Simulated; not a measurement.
**ZrS$_{2}$: one change and its effect**

System: ZrS$_{2}$ (R-3m, 3 atoms in the cell).
Method of run 1: DFT, PBE, plane waves, PAW, no spin polarisation.

The structure was built on a prototype by a generator. The geometry comes from this level: r2scan-rvv10. Text and figures count atoms from 1; the logs count them from 0 in places.

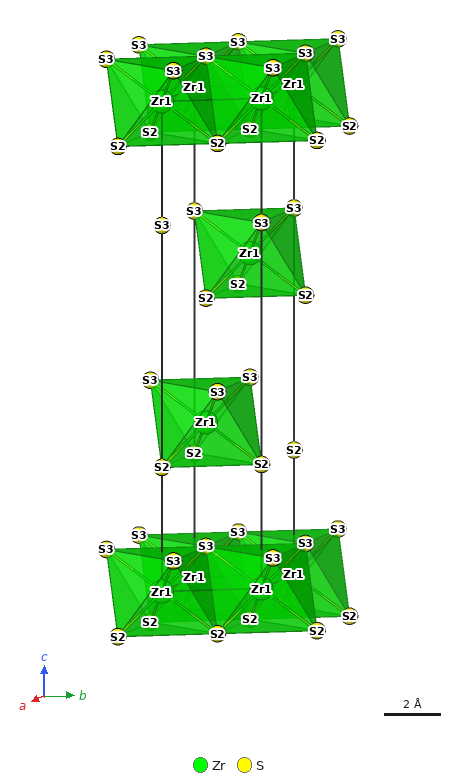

Figure 1. The input geometry (polyhedral view of the cell 3 times as large as that of the calculation, set on its symmetry axes, seen slightly off an axis; polyhedra are completed across the faces of the cell; atoms are numbered from 1 in the order of the input).

## Input, run 1
```yaml
crystal:
  lattice:
    - [1.839458222, 1.0620116996, 5.9893517834]
    - [-1.839458222, 1.0620116996, 5.9893517834]
    - [0.0, -2.1240233992, 5.9893517834]
  atoms:
    - { symbol: Zr, position: [0.0, 0.0, 0.0] }
    - { symbol: S, position: [0.2532313293, 0.2532313293, 0.2532313293] }
    - { symbol: S, position: [0.7467686707, 0.7467686707, 0.7467686707] }
kpoints:
  mp_grid: { grid: [8, 8, 8] }
  band_path:
    path:
      - [0.0, 0.0, 0.0]
      - [0.5, 0.5, 0.5]
      - [0.8123725408, 0.1876274592, 0.5]
      - [0.5, -0.1876274592, 0.1876274592]
      - [0.5, 0.0, 0.0]
      - [0.3438137296, -0.3438137296, 0.0]
      - [0.6561862704, 0.0, 0.3438137296]
      - [0.5, 0.0, 0.5]
      - [-0.0625, 0.0, 0.0625]
      - [0.0, 0.5, 0.5]
    npoints: 1
hamiltonian:
  xc: pbe
scf:
  occupations: { method: fixed }
  n_extra_bands: 4
output:
  forces: true
  stress: true
  eigenvalues: true
```

Launched with:
```bash
dft run input.yaml --threads 2 --pin off --max-ram 2764MiB --backend cpu --events-out ev --progress --plain --runs-dir out
```

Hardware: 2 threads of Arm Neoverse V2, 24 GiB of memory available, shared host.

## Output, shortened to warnings, some set-up lines, iterations and results (run 1)
```
Basis set: ecut = 420 eV, 1401 PW (Γ), FFT grids on a1−a3, a2−a3, a3, exchange–correlation on 50×50×90 points (8 copies of the dense FFT grid, shifted against one another)
Symmetry: 12 space group operations
k-points: 65 of 512
Initial density: superposition of atomic densities (neutral atoms: chi_scale 0, normalization atom), corrected by the library's trained network
[...]
SCF iter   1: F=—  HF=-5992.615252 eV  |F-HF|=—  |Δ(HF+E_count)|=         —  Δρ=1.26e-3  dr2=7.79e-4  ethr=1.77e-3  ⟨swp⟩=4.7  Hψ=5086  notcnv=0  defer=113
SCF iter   2: F=—  HF=-5992.614490 eV  |F-HF|=—  |Δ(HF+E_count)|=   7.62e-4  Δρ=5.87e-4  dr2=1.32e-4  ethr=3.25e-6  ⟨swp⟩=2.0  Hψ=2470  notcnv=0  defer=130
SCF iter   3: F=—  HF=-5992.614616 eV  |F-HF|=—  |Δ(HF+E_count)|=   1.26e-4  Δρ=3.14e-4  dr2=1.23e-4  ethr=5.50e-7  ⟨swp⟩=2.0  Hψ=1430  notcnv=0  defer=120
SCF iter   4: F=—  HF=-5992.614638 eV  |F-HF|=—  |Δ(HF+E_count)|=   2.21e-5  Δρ=1.37e-4  dr2=2.57e-5  ethr=5.12e-7  ⟨swp⟩=2.0  Hψ=1430  notcnv=0
SCF iter   5: F=—  HF=-5992.614664 eV  |F-HF|=—  |Δ(HF+E_count)|=   2.62e-5  Δρ=3.72e-5  dr2=1.24e-6  ethr=1.07e-7  ⟨swp⟩=2.6  Hψ=1421  notcnv=0
SCF iter   6: F=-5992.614665 eV  HF=-5992.614665 eV  |F-HF|=1.54e-8  |Δ(HF+E_count)|=   7.74e-7  Δρ=4.61e-6  dr2=9.23e-9  ethr=4.17e-10  ⟨swp⟩=5.4  Hψ=5429  notcnv=0
SCF 1 converged in 6 iterations: F = -5992.614665 eV  dr2 = 9.23e-9
NSCF: frozen V_eff on 10 k-points
SCF converged after 6 iterations
Free energy (F): -5992.614665 eV
Harris-Foulkes:  -5992.614665 eV  (|F-HF|=1.54e-8)
Internal energy: -5992.614665 eV  (E = F + TS)
E sigma→0 (E₀):  -5992.614665 eV
Fermi energy:    6.627486 eV
--- Per-component energies (eV) ---
  E_band       = -174.379805
  E_kinetic    = 546.568211
  E_local      = -1361.325931  (includes V_loc(G=0)·N_el)
  E_nonlocal   = 134.580974
  E_hartree    = 480.948021
  E_xc         = -356.842805
  E_vxc        = -366.917669  (∫ρ·V_xc dr)
  E_paw        = -4153.815047  (= ΣΔE_a)
  E_vpaw       = -89.179066  (= ΣTr[D̂ρ^β])
  E_aug_tail   = 0.000027  (compensation charges beyond the density's cutoff)
  E_ewald      = -1282.728114
  E_smearing   = -0.000000  (= −TS)
  E_closure    = 0.000000  (closes the sum)
  Σ components = -5992.614665   (vs F -5992.614665, Δ=0.00e0)
--- Forces (eV/Å), atoms counted from 1 ---
  atom   1  Zr     0.00000000     0.00000000     0.00000000
  atom   2  S      0.00000000     0.00000000    -0.03064743
  atom   3  S      0.00000000    -0.00000000     0.03064743
  max |Σ_I F_I| component: 8.42e-32 eV/Å
--- Stress (GPa, compression-positive) ---
        0.945197       0.000000      -0.000000
        0.000000       0.945197      -0.000000
       -0.000000      -0.000000       1.906884
  P = ⅓ Tr σ = 1.2658 GPa (12.658 kbar)
```

Run 2 used a changed input.

## The two runs side by side

```csv
quantity,run 1,run 2
outcome,converged,converged
free energy per atom (eV),−1997.5382,−2004.0083
gap on the mesh (eV),0.85,1.15
pressure (GPa),1.27,0.84
largest force (eV/Å),0.031,0.038
SCF iterations,6,7
irreducible k-points,65,65
plane waves at Γ,1401,1779
wall time (shared host),2.5 s,6.4 s
```

What was changed in the input?

The change (lines with − go, lines with + come):
```diff
-  xc: pbe
+  xc: r2scan
```

The total energies belong to different methods, so their difference says nothing on which is more stable or more accurate. The gap on the mesh goes from 0.85 to 1.15 eV. The pressure goes from 1.27 to 0.84 GPa. The functional changes from PBE to r2SCAN. The SCF takes 7 iterations against 6. The default cutoff goes from 420 to 500 eV with the change. The plane waves at Γ go from 1401 to 1779. On the same kind of shared host run 2 took about 2.6 times as long.

## Output, shortened to warnings, some set-up lines, iterations and results (run 2)
```
Basis set: ecut = 500 eV, 1779 PW (Γ), FFT grids on a1−a3, a2−a3, a3, exchange–correlation on 108×108×192 points (64 copies of the dense FFT grid, shifted against one another)
Symmetry: 12 space group operations
k-points: 65 of 512
Initial density: superposition of atomic densities (neutral atoms: chi_scale 0, normalization atom), corrected by the library's trained network
[...]
SCF iter   1: F=—  HF=-6012.006595 eV  |F-HF|=—  |Δ(HF+E_count)|=         —  Δρ=7.71e-3  dr2=8.84e-2  dr2_τ=3.55e-2  ethr=1.77e-3  ⟨swp⟩=5.0  Hψ=5171  notcnv=0  defer=129
SCF iter   2: F=—  HF=-6012.040168 eV  |F-HF|=—  |Δ(HF+E_count)|=   3.36e-2  Δρ=6.30e-3  dr2=7.61e-2  dr2_τ=6.85e-3  ethr=3.68e-4  ⟨swp⟩=3.8  Hψ=2535  notcnv=0  defer=128
SCF iter   3: F=—  HF=-6012.025010 eV  |F-HF|=—  |Δ(HF+E_count)|=   1.52e-2  Δρ=2.52e-3  dr2=3.44e-3  dr2_τ=1.28e-4  ethr=3.17e-4  ⟨swp⟩=2.0  Hψ=1544  notcnv=0  defer=130
SCF iter   4: F=—  HF=-6012.024912 eV  |F-HF|=—  |Δ(HF+E_count)|=   9.78e-5  Δρ=6.02e-4  dr2=1.26e-4  dr2_τ=1.44e-5  ethr=1.44e-5  ⟨swp⟩=2.0  Hψ=1479  notcnv=0  defer=130
SCF iter   5: F=—  HF=-6012.024975 eV  |F-HF|=—  |Δ(HF+E_count)|=   6.29e-5  Δρ=9.77e-5  dr2=3.36e-6  dr2_τ=5.63e-7  ethr=5.25e-7  ⟨swp⟩=2.8  Hψ=1852  notcnv=0  defer=46
SCF iter   6: F=—  HF=-6012.024977 eV  |F-HF|=—  |Δ(HF+E_count)|=   1.41e-6  Δρ=2.19e-5  dr2=5.02e-7  dr2_τ=3.39e-8  ethr=1.40e-8  ⟨swp⟩=2.7  Hψ=1790  notcnv=0
SCF iter   7: F=-6012.024977 eV  HF=-6012.024977 eV  |F-HF|=2.85e-9  |Δ(HF+E_count)|=   8.48e-9  Δρ=3.38e-6  dr2=8.05e-9  dr2_τ=2.12e-9  ethr=4.17e-10  ⟨swp⟩=7.1  Hψ=5125  …
SCF 1 converged in 7 iterations: F = -6012.024977 eV  dr2 = 8.05e-9
NSCF: frozen V_eff on 10 k-points
SCF converged after 7 iterations
Free energy (F): -6012.024977 eV
Harris-Foulkes:  -6012.024977 eV  (|F-HF|=2.85e-9)
Internal energy: -6012.024977 eV  (E = F + TS)
E sigma→0 (E₀):  -6012.024977 eV
Fermi energy:    6.418226 eV
--- Per-component energies (eV) ---
  E_band       = -191.389155
  E_kinetic    = 545.458627
  E_local      = -1356.567404  (includes V_loc(G=0)·N_el)
  E_nonlocal   = 133.534059
  E_hartree    = 477.954242
  E_xc         = -340.306214
  E_vxc        = -401.214723  (∫ρ·V_xc dr)
  E_paw        = -4188.985909  (= ΣΔE_a)
  E_vpaw       = -89.716435  (= ΣTr[D̂ρ^β])
  E_aug_tail   = 0.000012  (compensation charges beyond the density's cutoff)
  E_vtau       = 21.205373  (kinetic-family band-sum trace: ∫τ·v_τ [+ j·A + Jᵃ·Aᵃ] dr)
  E_ewald      = -1282.728114
  E_core_change = -0.384275  (= ΣΔE_core)
  E_smearing   = -0.000000  (= −TS)
  E_closure    = 0.000000  (closes the sum)
  Σ components = -6012.024977   (vs F -6012.024977, Δ=0.00e0)
--- Forces (eV/Å), atoms counted from 1 ---
  atom   1  Zr     0.00000000     0.00000000    -0.00000000
  atom   2  S      0.00000000     0.00000000     0.03798699
  atom   3  S      0.00000000    -0.00000000    -0.03798699
  max |Σ_I F_I| component: 3.12e-31 eV/Å
--- Stress (GPa, compression-positive) ---
        0.831095       0.000000      -0.000000
        0.000000       0.831095      -0.000000
       -0.000000      -0.000000       0.843771
  P = ⅓ Tr σ = 0.8353 GPa (8.353 kbar)
```
